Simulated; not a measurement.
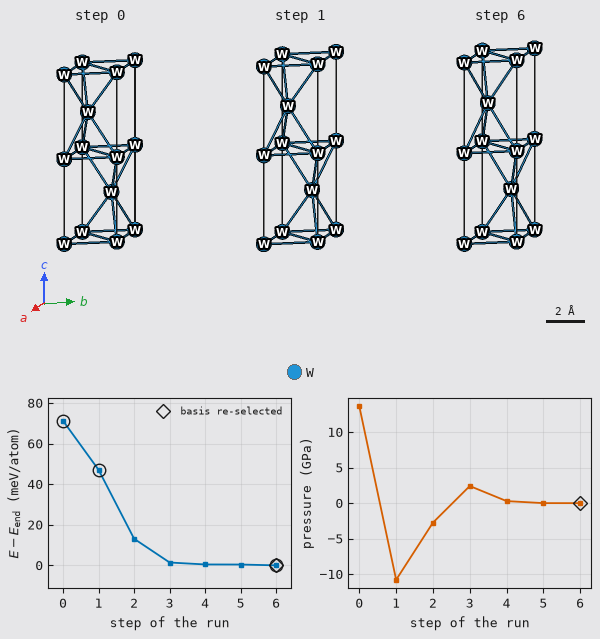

Frames of a relaxation of a crystal of W (a generated structure, set up in P6_3/mmc), marked on the history of the run. The picture is a ball-and-stick view of the cell of the calculation, seen slightly off an axis.

Phase: dhcp.

These are results of DFT, revPBE, plane waves (420 eV) with PAW, scalar-relativistic, not measurements. Settings: plane-wave cutoff 420 eV; k-point mesh 13 × 13 × 4; occupations fermi dirac; smearing width 0.1 eV; no spin polarisation; cell and atoms relaxed; force threshold 0.01 eV/Å; at most 60 steps.

Q: Describe the path.

A: The atoms keep their places relative to the cell (all moves are under 0.005 Å). Cell: a = b 2.819 → 2.794 Å (−0.9 %), c 9.208 → 9.854 Å (+7.0 %). Volume +5.1 %. Among the contacts that change: W–W 2.819 → 2.945 Å, W–W 2.819 → 2.794 Å. The space group stays P6_3/mmc (No. 194). Over 5 accepted moves (6 points after the start) the energy falls by 71.2 meV per atom. All forces vanish by symmetry, so only the cell relaxes. The pressure goes from 13.61 to 0.00 GPa. At 1 point the geometry stayed and the basis and grid were re-selected for the new cell (energy shift of 0.4 meV per atom at most each time). Energy changes below include the shifts from bases selected anew. From step 0 to 1: volume +9.3 %, energy −24.1 meV per atom. From step 1 to 6: volume −3.9 %, energy −47.0 meV per atom.

| step | E − E(0), meV/atom | pressure, GPa | volume, Å³/atom | note |
| --- | --- | --- | --- | --- |
| 0 | 0.00 | 13.61 | 15.847 |  |
| 1 | -24.15 | -10.79 | 17.319 |  |
| 2 | -58.11 | -2.74 | 16.772 |  |
| 3 | -69.80 | 2.41 | 16.509 |  |
| 4 | -70.75 | 0.29 | 16.631 |  |
| 5 | -70.79 | 0.00 | 16.651 |  |
| 6 | -71.20 | 0.00 | 16.651 | same geometry, new basis |

Cost: the revPBE relaxation behind this (4 atoms in its input) took 17 s of wall time on 2 threads of Arm Neoverse V2. The host was shared, so the time is rough. The program was a development build.
